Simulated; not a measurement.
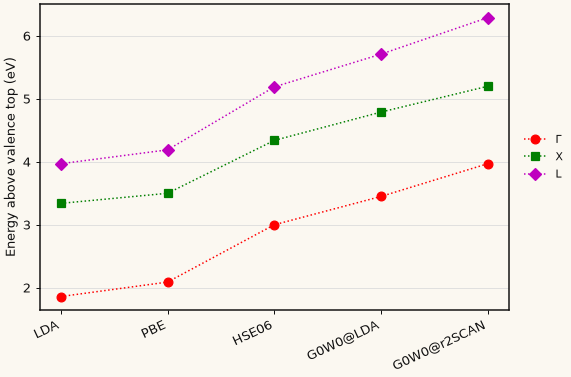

Lowest conduction level at each named k point, counted from the valence-band top at Γ, by several methods on one cell of antifluorite-type Na₂Se, space group Fm-3m, 3 atoms in the primitive cell, relaxed with r2SCAN; cubic a = 6.782 Å. All runs are without spin-orbit coupling and carry no moments.

> Does G0W0@LDA shift these levels rigidly from LDA?

The shifts are +1.59 eV at Γ, +1.45 eV at X and +1.74 eV at L: a spread of 0.29 eV on a mean of 1.59 eV, so one shift describes them only roughly.

> How do the methods rank at Γ?

From low to high: LDA 1.86, PBE 2.09, HSE06 3.00, G0W0@LDA 3.45, G0W0@r2SCAN 3.97 eV.

> Do the methods agree on which of these conduction levels is lowest?

Yes: all put it at Γ.

```
     method  program  Γ (eV)  X (eV)  L (eV)
        LDA  unnamed    1.86    3.34    3.97
        PBE  unnamed    2.09    3.50    4.19
      HSE06  unnamed    3.00    4.34    5.19
   G0W0@LDA  unnamed    3.45    4.79    5.71
G0W0@r2SCAN  unnamed    3.97    5.20    6.29
```

Settings. LDA: built-in PAW set, 6×6×6 k mesh, 420 eV cutoff, fixed occupations. PBE: built-in PAW set, 6×6×6 k mesh, 420 eV cutoff, Fermi-Dirac smearing of 0.02 eV. HSE06: built-in PAW set, 4×4×4 k mesh, 420 eV cutoff, fixed occupations. G0W0@LDA: LDA, built-in PAW set, 4×4×4 k mesh, 420 eV cutoff, fixed occupations, G0W0 with empty bands 293, screening cutoff 140 eV and frequency treatment contour deformation. G0W0@r2SCAN: r2SCAN, built-in PAW set, 4×4×4 k mesh, 500 eV cutoff, fixed occupations, G0W0 with empty bands 293, screening cutoff 140 eV and frequency treatment contour deformation.

These are five of the 11 methods that were run on this cell. Spin-orbit coupling is left out, which matters for Se. The cell was built by a generator and needn't be a form met in nature. LDA, HSE06, G0W0@LDA and G0W0@r2SCAN: the PAW data sets were made with another functional. LDA, GGA and most meta-GGA functionals understate gaps. G0W0@LDA and G0W0@r2SCAN: the k mesh is thin for GW. HSE06: the k mesh is thin for exact exchange. The GW values are at finite bands, cutoffs and mesh, short of the basis limit.

Timing: 5 timed runs behind this (inputs of 3 atoms) took 1.3 to 41 s of wall time each (median 25 s), on 2 threads of AMD EPYC 9R45 (Zen 5), where recorded. For example: LDA single point, 1.3 s; PBE band structure, 2.1 s; HSE06 single point, 41 s. The times give a sense of scale, and aren't a controlled comparison. Some hosts were shared with other jobs. The program was a development build.
